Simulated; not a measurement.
Zn$_{5}$Cd$_{2}$S$_{8}$

Input

```
crystal:
  lattice:
    - [-5.711078, 5.45107, -0.077728]
    - [-0.050311, 5.478487, -5.479171]
    - [-5.711054, 0.077752, -5.45173]
  atoms:
    - { symbol: Zn, position: [0.4987538785, 0.0019921729, 0.4982578738] }
    - { symbol: Zn, position: [0.4937674084, 0.5062330183, 0.0050343436] }
    - { symbol: Zn, position: [0.001200686, 0.9981982378, 0.5001612348] }
    - { symbol: Zn, position: [0.5005030801, 0.9980605615, 0.0008117173] }
    - { symbol: Zn, position: [0.0052702257, 0.5061791014, 0.4935518315] }
    - { symbol: Cd, position: [0.4927336802, 0.511311375, 0.4922296426] }
    - { symbol: Cd, position: [0.0124162445, 0.9885202894, 0.0122522687] }
    - { symbol: S, position: [0.6360570712, 0.6337828535, 0.0929290432] }
    - { symbol: S, position: [0.1261873372, 0.1300874677, 0.6119157164] }
    - { symbol: S, position: [0.6265860307, 0.1133693491, 0.6262630999] }
    - { symbol: S, position: [0.1305479515, 0.5932438226, 0.1303017818] }
    - { symbol: S, position: [0.0933038078, 0.6338726755, 0.6357077377] }
    - { symbol: S, position: [0.6121002306, 0.1301318744, 0.1257086227] }
    - { symbol: S, position: [0.6275566149, 0.6316911601, 0.6273520539] }
    - { symbol: S, position: [0.1348638468, 0.1312506328, 0.1345067874] }
basis:
  ecutwfc: 420
kpoints:
  mp_grid: { grid: [5, 5, 5] }
hamiltonian:
  xc: pbe
scf:
  occupations: { method: gaussian, width: 0.1 }
  n_extra_bands: 8
output:
  forces: true
  stress: true
  eigenvalues: true
  populations: true
  dos:
    method: { smearing: { sigma: 0.1, scheme: gaussian } }
    projected: true
    de: 0.02
  write_density: true
  write_potential: true
  elf: true
  volumetric_format: npy
```

Run with:

```sh
dft run input.yaml --threads 4 --pin off --max-ram 9216MiB --backend cpu --events-out ev --progress --plain --runs-dir out
```

Below, planes, directions and counts refer to the conventional cell (a = 13.68 Å, b = 7.60 Å, c = 7.75 Å, α = 89.99°, β = 123.77°, γ = 90.00°).

Space group Cm (the run itself found P1); a generated structure, not necessarily the stable one.

Theory: DFT PBE, scalar-relativistic, plane waves, PAW.

What can the converged valence pseudo-density and electron localisation function tell about the bonding?

Cd–S (2.52 Å): ρ is about 0.43 e/Å³ halfway; the ELF peaks at about 0.90 in the valence shell of S, 0.8 Å from its nucleus, and is about 0.35 at the midpoint.
Zn–S (2.36 Å): the density is about 0.49 e/Å³ at the midpoint; the ELF peaks at about 0.90 in the valence shell of S, 0.8 Å from its nucleus, and is about 0.55 at the midpoint.
Cd–S (2.53 Å): the density is about 0.42 e/Å³ at the midpoint; the ELF peaks at about 0.90 in the valence shell of S, 0.8 Å from its nucleus, and is about 0.35 at the midpoint.

Metal or insulator at this level of theory?

It is metallic or semimetallic at this level of theory: no gap opens.

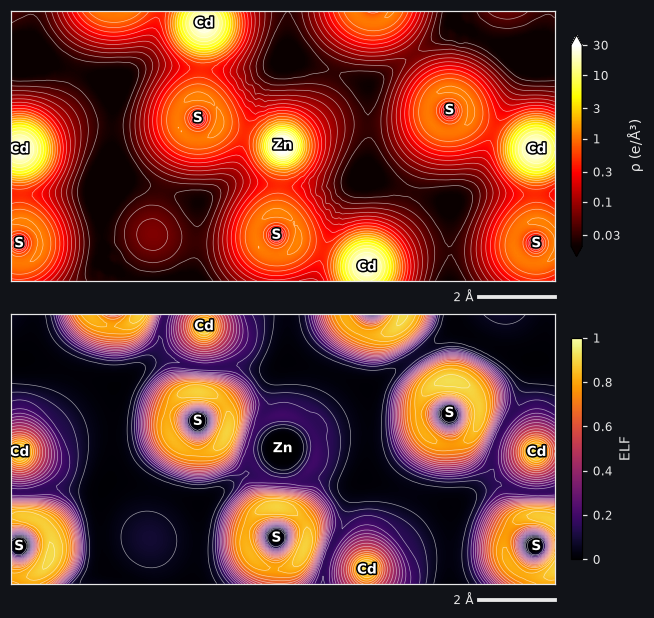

Computed valence pseudo-density and electron localisation function on the (010) plane of the conventional cell, in this order. 

Time and hardware: the PBE single point behind this (15 atoms in its input) took 92 s (wall time) on 4 threads of AMD EPYC 7R43 (Zen 3), with a peak memory of 1.8 GiB. The host was shared, and the program was a development build.
